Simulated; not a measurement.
Geometry relaxation, with input and output: Si

- system: Si (P6/mmm, 1 atom in the cell)
- method: DFT, PBE, PAW with the program's default frozen-core files, scalar-relativistic, no spin polarisation

The structure was built on a prototype by a generator; it need not be a known phase. It belongs to a series of runs on one base structure; here: cell relaxed at zero pressure. Figures and captions count atoms from 1; the log counts them from 0 in places.

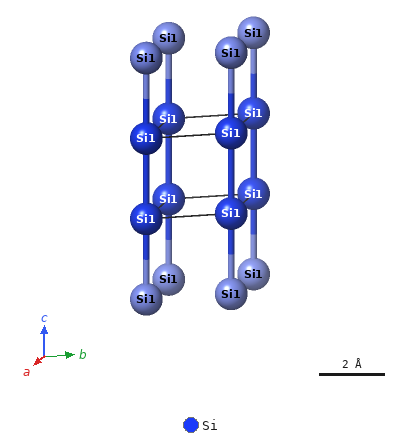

The input geometry (ball-and-stick view of the cell of the calculation, seen slightly off an axis; neighbours outside the cell are drawn fainter; atoms are numbered from 1 in the order of the input).

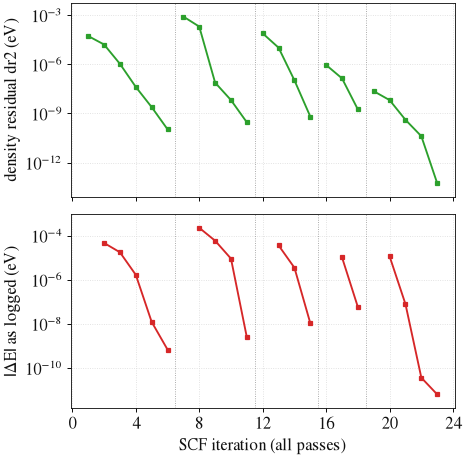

Convergence of the self-consistent field: density residual dr2 and size of the energy change against the SCF iteration. The dotted lines part the SCF passes of the relaxation: geometry steps, rejected trials and re-solves on a re-selected basis. The 5 passes take 3 to 6 iterations each, 23 in all.

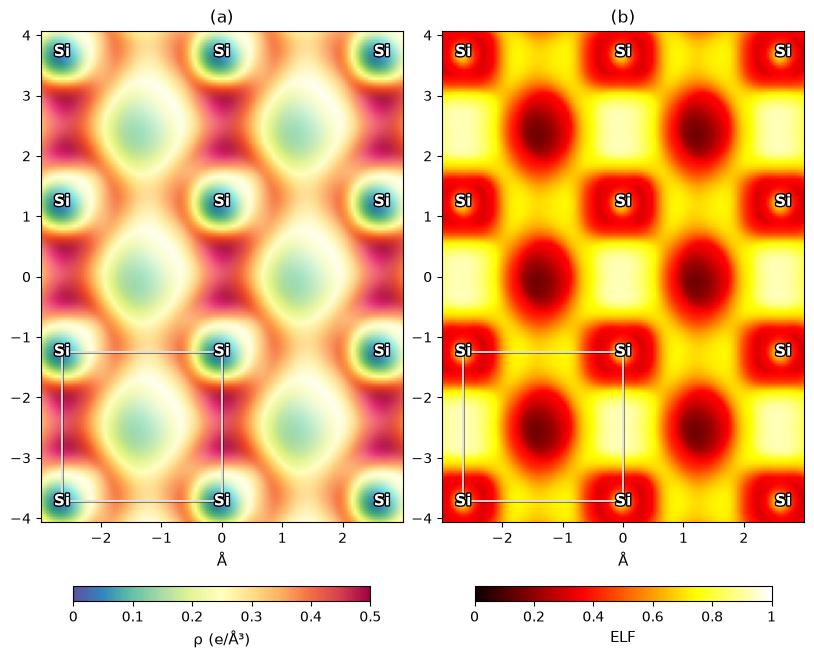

(a) valence pseudo-density; (b) electron localisation function on the (010) plane of the conventional cell. The section cuts through Si sites. Away from the nuclei the density in this plane falls to 0.13 e/Å³ at its lowest. The plotted fields are those of the smooth pseudo-waves, so they aren't physical inside the PAW spheres.

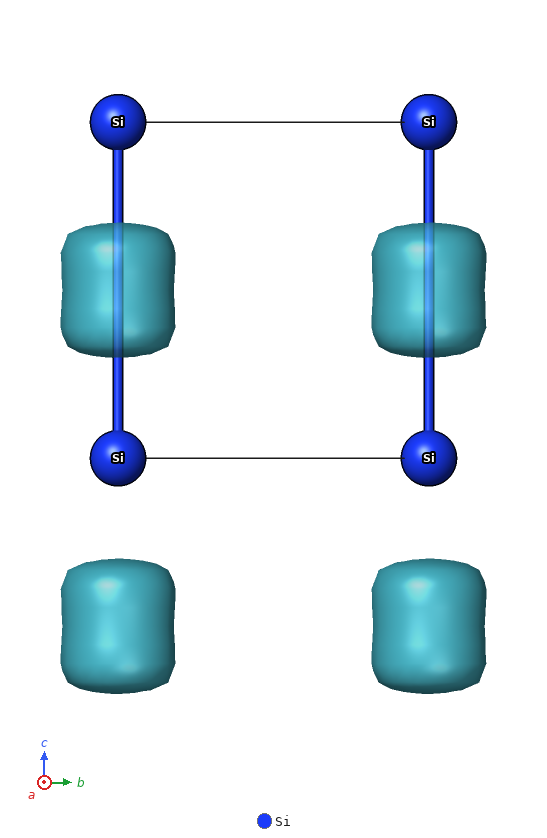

Isosurface of the electron localisation function at 0.8 (cyan), seen along the a axis. Core shells and regions of very low density are left out. Sticks mark near contacts. The outline is the cell set on symmetry axes. The ELF exceeds this value in one region between bonded Si–Si atoms (shared pairs), counted in one cell of 1 atoms. Profiles from the grid: Si–Si (2.48 Å): the ELF peaks at about 0.90 between the atoms, which marks localised, shared-pair bonding.

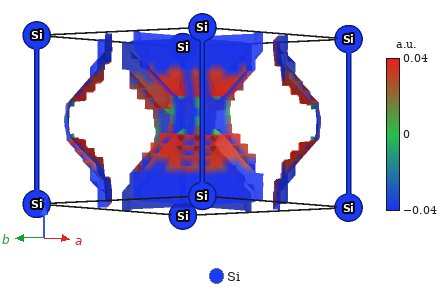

Non-covalent interaction (NCI) plot: the surface where the reduced density gradient is 0.5, for densities under 0.05 a.u., coloured by sign(λ₂)ρ; seen at an oblique angle. The outline is the cell set on symmetry axes. Extended surface: van der Waals contact with attractive (blue) spots.

The input that produced these results follows, with the program's output.

## Input file
```yaml
crystal:
  lattice:
    - [2.7342083938, 0.0, 0.0]
    - [-1.3671041969, 2.3678939283, 0.0]
    - [0.0, 0.0, 2.5701558902]
  atoms:
    - { symbol: Si, position: [0.0, 0.0, 0.0] }
kpoints:
  mp_grid: { grid: [16, 16, 15] }
scf:
  occupations: { method: fermi_dirac, width: 0.08 }
hamiltonian:
  xc: pbe
  pseudopotentials: { kind: paw }
output:
  forces: true
  stress: true
  write_density: true
  write_potential: true
  elf: true
  volumetric_format: npy
relax:
  f_tol: 0.005
  max_steps: 40
  cell: {}
```

Launched with:
```bash
dft run input.yaml --threads 1 --pin off --max-ram 2048MiB --backend cpu --events-out ev --progress --plain --runs-dir out
```

## Log
```
Engine: dft, x86_64-unknown-linux-gnu
Pseudopotentials: kind: paw
Pseudopotential: Si, paw, valence charge 4, recommended cutoff 420 eV (normal), Si.paw
Functional definition: PBE
  parameter kappa = 0.804
  parameter beta = 0.06672455060314922
  exchange = pbe_x(kappa = kappa, mu = beta*pi^2/3)
  correlation = pbe_c(beta = beta)
Crystal: 1 atoms, lattice volume = 16.640 Å³
Basis set: ecut = 420 eV, 327 PW (Γ), exchange–correlation on 40×40×36 points (8 copies of the dense FFT grid, shifted against one another)
Bands: 6, of which v1, the nominal top of the filled ones, is band 2 counted from 1 (1 counted from 0)
Symmetry: 24 space group operations
Space group: P6/mmm (ITA 191), of the structure as read, at distance tolerance 2.6e-5 Å
k-points: 240 of 3840
Non-local potential: Si, projectors of the file, l = 0: 2, l = 1: 2, l = 2: 2
PAW form: soft (Blöchl's): semilocal exchange-correlation on the pseudo side does not see the compensation charge
PAW one-centre angular grid: Si, 110 points (default); XC on 64 Gauss nodes
Initial density: superposition of atomic densities (neutral atoms: chi_scale 0, normalization atom), corrected by the library's trained network
Initial wavefunctions: pseudopotential atomic-orbital guess
Functional: x = pbe(κ = 0.804, μ = 0.2195149727645171), c = pbe(β = 0.06672455060314922)
SCF iter   1: F=—  HF=-635.460696 eV  |F-HF|=—  |Δ(HF+E_count)|=         —  Δρ=8.50e-4  dr2=5.34e-5  ethr=1.77e-3  ⟨swp⟩=5.1  Hψ=13458  notcnv=0
preconditioner: auto → none  [metal: Δε(μ)=0.023 eV  Ē_g=12.883 eV  σ=0.080 eV  W_gap=0.07  n_scr=0 (ndim 8)  ℏωp=18.2 eV  f_vac=0.000  D(μ)=0.51/eV (n_scr^D=0)]
SCF iter   2: F=—  HF=-635.460742 eV  |F-HF|=—  |Δ(HF+E_count)|=   4.64e-5  Δρ=4.56e-4  dr2=1.62e-5  ethr=1.34e-6  ⟨swp⟩=2.0  Hψ=3660  notcnv=0
SCF iter   3: F=—  HF=-635.460760 eV  |F-HF|=—  |Δ(HF+E_count)|=   1.75e-5  Δρ=1.26e-4  dr2=1.07e-6  ethr=4.06e-7  ⟨swp⟩=1.0  Hψ=1419  notcnv=0
iter 4 did not close the SCF: its close was put off for the readings that it lacked (scf_convergence_deferred on its scf_iter line)
SCF iter   4: F=-635.460761 eV  HF=-635.460761 eV  |F-HF|=1.52e-8  |Δ(HF+E_count)|=   1.66e-6  Δρ=1.50e-5  dr2=4.18e-8  ethr=2.66e-8  ⟨swp⟩=1.7  Hψ=1753  notcnv=0
iter 5 did not close the SCF: its close was put off for the readings that it lacked (scf_convergence_deferred on its scf_iter line)
SCF iter   5: F=-635.460761 eV  HF=-635.460761 eV  |F-HF|=9.14e-10  |Δ(HF+E_count)|=   1.22e-8  Δρ=3.57e-6  dr2=2.45e-9  ethr=1.04e-9  ⟨swp⟩=1.1  Hψ=1438  notcnv=0
SCF iter   6: F=-635.460761 eV  HF=-635.460761 eV  |F-HF|=4.25e-11  |Δ(HF+E_count)|=  6.77e-10  Δρ=7.32e-7  dr2=1.09e-10  ethr=6.12e-11  ⟨swp⟩=4.7  Hψ=5358  notcnv=0
SCF 1 converged in 6 iterations: F = -635.460761 eV  dr2 = 1.09e-10
  greatest PAW one-centre occupation: 0.656 electrons in one spin orbital (limit 2), on the Si atom at site 0 (counted from 0), in its partial waves of l = 0
relax step   1: F+E_penalty+E_count = -635.46076137 eV  Δ(F+E_penalty+E_count) = +0.000e0 eV  max|allowed force component| = 0.000e0 eV/Å  Δτ_max = 0.0000 Å  P = -8.403 GPa  Ω = 16.640 Å³  (6 SCF iters, dr2 threshold 1.00e-7 eV, accepted)
Crystal: 1 atoms, lattice volume = 15.201 Å³
Basis set: ecut = 420 eV, 315 PW (Γ), exchange–correlation on 40×40×36 points (8 copies of the dense FFT grid, shifted against one another)
Initial density: handed on by an earlier stage of this run
Initial wavefunctions: those handed on with the density
iter 1 solved again at ethr=2.01e-5 eV; its pass at ethr=3.10e-3 eV (dr2=8.05e-4 eV) is discarded
SCF iter   1: F=—  HF=-635.506430 eV  |F-HF|=—  |Δ(HF+E_count)|=         —  Δρ=2.89e-3  dr2=8.20e-4  ethr=2.01e-5  ⟨swp⟩=1.0  Hψ=14947  notcnv=0
preconditioner: auto → none  [metal: Δε(μ)=0.073 eV  Ē_g=13.608 eV  σ=0.080 eV  W_gap=0.23  n_scr=0 (ndim 8)  ℏωp=19.0 eV  f_vac=0.000  D(μ)=0.40/eV (n_scr^D=0)]
SCF iter   2: F=—  HF=-635.506204 eV  |F-HF|=—  |Δ(HF+E_count)|=   2.26e-4  Δρ=1.44e-3  dr2=2.01e-4  ethr=2.01e-5  ⟨swp⟩=1.0  Hψ=1440  notcnv=0
SCF iter   3: F=—  HF=-635.506145 eV  |F-HF|=—  |Δ(HF+E_count)|=   5.86e-5  Δρ=3.73e-5  dr2=7.64e-8  ethr=5.03e-6  ⟨swp⟩=1.2  Hψ=1496  notcnv=0
SCF iter   4: F=—  HF=-635.506136 eV  |F-HF|=—  |Δ(HF+E_count)|=   9.03e-6  Δρ=1.22e-5  dr2=6.57e-9  ethr=1.91e-9  ⟨swp⟩=5.1  Hψ=6113  notcnv=0
SCF iter   5: F=-635.506136 eV  HF=-635.506136 eV  |F-HF|=6.34e-11  |Δ(HF+E_count)|=   2.45e-9  Δρ=2.03e-6  dr2=2.90e-10  ethr=1.64e-10  ⟨swp⟩=4.2  Hψ=5566  notcnv=0
SCF 2 converged in 5 iterations: F = -635.506136 eV  dr2 = 2.90e-10
  greatest PAW one-centre occupation: 0.651 electrons in one spin orbital (limit 2), on the Si atom at site 0 (counted from 0), in its partial waves of l = 0
relax step   2: F+E_penalty+E_count = -635.50613590 eV  Δ(F+E_penalty+E_count) = -4.537e-2 eV  max|allowed force component| = 0.000e0 eV/Å  Δτ_max = 0.0000 Å  P = -0.965 GPa  Ω = 15.201 Å³  energy of the carried Pulay correction = +2.444e-4 eV  (5 SCF iters, dr2 threshold 1.00e-7 eV, accepted)
Crystal: 1 atoms, lattice volume = 15.037 Å³
Basis set: ecut = 420 eV, 279 PW (Γ), exchange–correlation on 40×40×36 points (8 copies of the dense FFT grid, shifted against one another)
iter 1 solved again at ethr=1.89e-6 eV; its pass at ethr=3.10e-3 eV (dr2=7.56e-5 eV) is discarded
SCF iter   1: F=—  HF=-635.506847 eV  |F-HF|=—  |Δ(HF+E_count)|=         —  Δρ=7.53e-4  dr2=7.74e-5  ethr=1.89e-6  ⟨swp⟩=1.3  Hψ=13828  notcnv=0
preconditioner: auto → none  [metal: Δε(μ)=0.024 eV  Ē_g=13.699 eV  σ=0.080 eV  W_gap=0.07  n_scr=0 (ndim 8)  ℏωp=19.2 eV  f_vac=0.000  D(μ)=0.40/eV (n_scr^D=0)]
SCF iter   2: F=—  HF=-635.506811 eV  |F-HF|=—  |Δ(HF+E_count)|=   3.61e-5  Δρ=2.96e-4  dr2=1.04e-5  ethr=1.89e-6  ⟨swp⟩=1.0  Hψ=1440  notcnv=0
SCF iter   3: F=—  HF=-635.506808 eV  |F-HF|=—  |Δ(HF+E_count)|=   3.49e-6  Δρ=3.24e-5  dr2=1.06e-7  ethr=2.59e-7  ⟨swp⟩=1.8  Hψ=1815  notcnv=0
SCF iter   4: F=-635.506808 eV  HF=-635.506808 eV  |F-HF|=2.21e-10  |Δ(HF+E_count)|=   1.07e-8  Δρ=2.26e-6  dr2=6.50e-10  ethr=2.50e-9  ⟨swp⟩=6.7  Hψ=4852  notcnv=0
SCF 3 converged in 4 iterations: F = -635.506808 eV  dr2 = 6.50e-10
relax step   3: F+E_penalty+E_count = -635.50680756 eV  Δ(F+E_penalty+E_count) = -6.717e-4 eV  max|allowed force component| = 0.000e0 eV/Å  Δτ_max = 0.0000 Å  P = +0.232 GPa  Ω = 15.037 Å³  energy of the carried Pulay correction = +2.720e-4 eV  (4 SCF iters, dr2 threshold 1.00e-7 eV, accepted)
Crystal: 1 atoms, lattice volume = 15.069 Å³
Basis set: ecut = 420 eV, 291 PW (Γ), exchange–correlation on 40×40×36 points (8 copies of the dense FFT grid, shifted against one another)
iter 1 solved again at ethr=2.26e-8 eV; its pass at ethr=3.10e-3 eV (dr2=9.02e-7 eV) is discarded
SCF iter   1: F=—  HF=-635.506841 eV  |F-HF|=—  |Δ(HF+E_count)|=         —  Δρ=7.65e-5  dr2=9.09e-7  ethr=2.26e-8  ⟨swp⟩=2.0  Hψ=14076  notcnv=0
preconditioner: auto → none  [metal: Δε(μ)=0.016 eV  Ē_g=13.681 eV  σ=0.080 eV  W_gap=0.05  n_scr=0 (ndim 8)  ℏωp=19.1 eV  f_vac=0.000  D(μ)=0.40/eV (n_scr^D=0)]
SCF iter   2: F=—  HF=-635.506830 eV  |F-HF|=—  |Δ(HF+E_count)|=   1.03e-5  Δρ=3.31e-5  dr2=1.39e-7  ethr=2.26e-8  ⟨swp⟩=1.0  Hψ=1448  notcnv=0
SCF iter   3: F=-635.506830 eV  HF=-635.506830 eV  |F-HF|=1.02e-10  |Δ(HF+E_count)|=   5.74e-8  Δρ=4.41e-6  dr2=1.76e-9  ethr=2.50e-9  ⟨swp⟩=6.7  Hψ=4926  notcnv=0
SCF 4 converged in 3 iterations: F = -635.506830 eV  dr2 = 1.76e-9
relax step   4: F+E_penalty+E_count = -635.50683016 eV  Δ(F+E_penalty+E_count) = -2.260e-5 eV  max|allowed force component| = 0.000e0 eV/Å  Δτ_max = 0.0000 Å  P = +0.010 GPa  Ω = 15.069 Å³  energy of the carried Pulay correction = +2.661e-4 eV  (3 SCF iters, dr2 threshold 1.00e-7 eV, accepted)
Basis set: ecut = 420 eV, 291 PW (Γ), exchange–correlation on 36×36×36 points (8 copies of the dense FFT grid, shifted against one another)
Initial wavefunctions: pseudopotential atomic-orbital guess (no wavefunctions were taken with the density)
iter 1 solved again at ethr=9.27e-8 eV; its pass at ethr=3.10e-3 eV (dr2=3.71e-6 eV) is discarded
SCF iter   1: F=—  HF=-635.506699 eV  |F-HF|=—  |Δ(HF+E_count)|=         —  Δρ=4.23e-5  dr2=2.29e-8  ethr=9.27e-8  ⟨swp⟩=3.0  Hψ=17751  notcnv=0
preconditioner: auto → none  [metal: Δε(μ)=0.016 eV  Ē_g=13.682 eV  σ=0.080 eV  W_gap=0.05  n_scr=0 (ndim 8)  ℏωp=19.1 eV  f_vac=0.000  D(μ)=0.40/eV (n_scr^D=0)]
SCF iter   2: F=—  HF=-635.506688 eV  |F-HF|=—  |Δ(HF+E_count)|=   1.14e-5  Δρ=2.18e-5  dr2=6.56e-9  ethr=5.72e-10  ⟨swp⟩=2.0  Hψ=1924  notcnv=0
SCF iter   3: F=—  HF=-635.506688 eV  |F-HF|=—  |Δ(HF+E_count)|=   7.80e-8  Δρ=1.77e-6  dr2=4.11e-10  ethr=1.64e-10  ⟨swp⟩=2.0  Hψ=1920  notcnv=0
SCF iter   4: F=—  HF=-635.506688 eV  |F-HF|=—  |Δ(HF+E_count)|=  3.58e-11  Δρ=5.81e-7  dr2=4.11e-11  ethr=1.03e-11  ⟨swp⟩=1.0  Hψ=1451  notcnv=0
SCF iter   5: F=-635.506688 eV  HF=-635.506688 eV  |F-HF|=1.14e-13  |Δ(HF+E_count)|=  6.25e-12  Δρ=3.07e-8  dr2=5.57e-14  ethr=1.00e-12  ⟨swp⟩=4.9  Hψ=4072  notcnv=0
SCF 5 converged in 5 iterations: F = -635.506688 eV  dr2 = 5.57e-14
relax step   5: F+E_penalty+E_count = -635.50668799 eV  Δ(F+E_penalty+E_count) = +1.422e-4 eV  max|allowed force component| = 0.000e0 eV/Å  Δτ_max = 0.0000 Å  P = -0.015 GPa  Ω = 15.069 Å³  stress off target by 4.53e-2 GPa  SCF on the basis re-selected at this cell (its energy is not comparable with the rows above)  (5 SCF iters)
basis re-selected at this cell: Δ(F+E_penalty+E_count) = +1.422e-4 eV, ΔP = -0.024 GPa vs the last step (what re-selecting the basis moved, of the pressure what is left beyond the Pulay correction that the steps carried, after the strain that the cell walked since its last selection, with what the two solves' SCF thresholds leave and, on support functions, any second-order correction that the steps lacked; it is no measure of the basis error at this ecutwfc). The dense FFT grid was sized anew with the basis: this SCF ran on 18×18×18 points, the steps before it on 20×20×18, so part of this shift can come from that change (see relax.cell in the input reference). This SCF's stress stands 4.53e-2 GPa from its target on what of the cell is left free (relax.cell.stress_tol is 5.00e-2 GPa) and its largest allowed force component is 0.00e0 eV/Å (relax.f_tol is 5.00e-3 eV/Å): within both
SCF converged after 5 iterations
Free energy (F): -635.506688 eV
Harris-Foulkes:  -635.506688 eV  (|F-HF|=1.14e-13)
Internal energy: -635.498098 eV  (E = F + TS)
E sigma→0 (E₀):  -635.502393 eV
Entropy (-TS):   -0.008590 eV (-8.590 meV/atom)
Fermi energy:    9.881273 eV
--- Per-component energies (eV) ---
  E_band       = 17.479912
  E_kinetic    = 41.029803
  E_local      = -1.364948  (includes V_loc(G=0)·N_el)
  E_nonlocal   = 25.393683
  E_hartree    = 1.088902
  E_xc         = -55.826956
  E_vxc        = -47.620600  (∫ρ·V_xc dr)
  E_paw        = -512.401673  (= ΣΔE_a)
  E_vpaw       = -2.135836  (= ΣTr[D̂ρ^β])
  E_aug_tail   = 0.000006  (compensation charges beyond the density's cutoff)
  E_ewald      = -133.416915
  E_smearing   = -0.008590  (= −TS)
  E_closure    = -0.000000  (closes the sum)
  Σ components = -635.506688   (vs F -635.506688, Δ=0.00e0)
--- Forces (eV/Å), atoms counted from 1 ---
  atom   1  Si     0.00000000     0.00000000     0.00000000
  max |Σ_I F_I| component: 2.57e-34 eV/Å
--- Stress (GPa, compression-positive) ---
        0.000881       0.000000      -0.000000
       -0.000000       0.000881       0.000000
       -0.000000       0.000000      -0.045324
  P = ⅓ Tr σ = -0.0145 GPa (-0.145 kbar)
--- Band table (eV; the first three rows and the last of 240) ---
  k-point 0: bands = ["-4.0167", "17.4099", "17.8587", "19.8710", "19.8710", "21.9838"]
  k-point 1: bands = ["-3.9137", "15.1866", "19.9517", "19.9517", "20.0264", "22.0666"]
  k-point 2: bands = ["-3.6056", "12.7925", "20.1933", "20.1933", "22.2136", "22.3109"]
  k-point 239: bands = ["8.1155", "8.7909", "9.6338", "11.1139", "13.5105", "14.4960"]
--- Relaxed structure (4 steps of the walk, 4 accepted, 1 SCFs on fresh bases) ---
  F+E_penalty+E_count = -635.50668799 eV   max|allowed force component| = 0.000e0 eV/Å   (the final SCF, on the basis selected at the relaxed cell)
  cell:  # Å, volume = 15.0690 Å³
    - [2.648831249640972, 0.0, 4.950308129781487e-33]
    - [-1.324415624820486, 2.293955152527162, -1.5224668211237652e-33]
    - [4.45940257359985e-33, 0.0, 2.479956612572425]
  atoms:
    - { symbol: Si, position: [0.0, 0.0, 0.0] }
```

## File rho_z.tsv
```
# z_ang	rho[e/angstrom^3]
# format = dft-planar-average/11
# lattice	2.648831250	0.000000000	0.000000000
# lattice	-1.324415625	2.293955153	-0.000000000
# lattice	0.000000000	0.000000000	2.479956613
# sites	1
# site	14	0.000000000	0.000000000	0.000000000
0.000000	3.161875e-1
0.137775	3.142311e-1
0.275551	3.087153e-1
0.413326	2.996077e-1
0.551101	2.853275e-1
0.688877	2.646942e-1
0.826652	2.401698e-1
0.964428	2.175612e-1
1.102203	2.022021e-1
1.239978	1.968285e-1
1.377754	2.022021e-1
1.515529	2.175612e-1
1.653304	2.401698e-1
1.791080	2.646942e-1
1.928855	2.853275e-1
2.066631	2.996077e-1
2.204406	3.087153e-1
2.342181	3.142311e-1
```

## Trajectory as extended XYZ (Å, eV, eV/Å), 5 frames, from step=1 to step=5
```
1
Lattice="2.7342 0.0000 0.0000 -1.3671 2.3679 0.0000 0.0000 0.0000 2.5702" Properties=species:S:1:pos:R:3:forces:R:3 step=1 energy=-635.46076 pressure_GPa=-8.40
Si    0.0000    0.0000    0.0000    0.0000   0.0000   0.0000
1
Lattice="2.6515 0.0000 0.0000 -1.3258 2.2963 0.0000 0.0000 0.0000 2.4966" Properties=species:S:1:pos:R:3:forces:R:3 step=2 energy=-635.50614 pressure_GPa=-0.96
Si    0.0000    0.0000    0.0000    0.0000   0.0000   0.0000
1
Lattice="2.6464 0.0000 0.0000 -1.3232 2.2918 0.0000 0.0000 0.0000 2.4793" Properties=species:S:1:pos:R:3:forces:R:3 step=3 energy=-635.50681 pressure_GPa=0.23
Si    0.0000    0.0000    0.0000    0.0000   0.0000   0.0000
1
Lattice="2.6488 0.0000 0.0000 -1.3244 2.2940 0.0000 0.0000 0.0000 2.4800" Properties=species:S:1:pos:R:3:forces:R:3 step=4 energy=-635.50683 pressure_GPa=0.01
Si    0.0000    0.0000    0.0000    0.0000   0.0000   0.0000
1
Lattice="2.6488 0.0000 0.0000 -1.3244 2.2940 0.0000 0.0000 0.0000 2.4800" Properties=species:S:1:pos:R:3:forces:R:3 step=5 energy=-635.50669 pressure_GPa=-0.01
Si    0.0000    0.0000    0.0000    0.0000   0.0000   0.0000
```

## Summary

| quantity | value |
| --- | --- |
| outcome | converged |
| space group (tolerance 0.01 Å) | P6/mmm (191) |
| electrons treated | 4 |
| free energy | −635.5067 eV |
| Fermi energy | 9.881 eV |
| pressure | −0.01 GPa |
| final volume | 15.07 Å³ |
| largest force (length of the vector) at the end | under 0.001 eV/Å |
| final cell | a = 2.649 Å, b = 2.649 Å, c = 2.480 Å, α = 90.00°, β = 90.00°, γ = 120.00° |
| hardware | 1 thread of Intel Xeon (Granite Rapids), 32 GiB of memory available, shared host |
| wall time | 3.7 s |
| peak memory | 0.35 GiB |
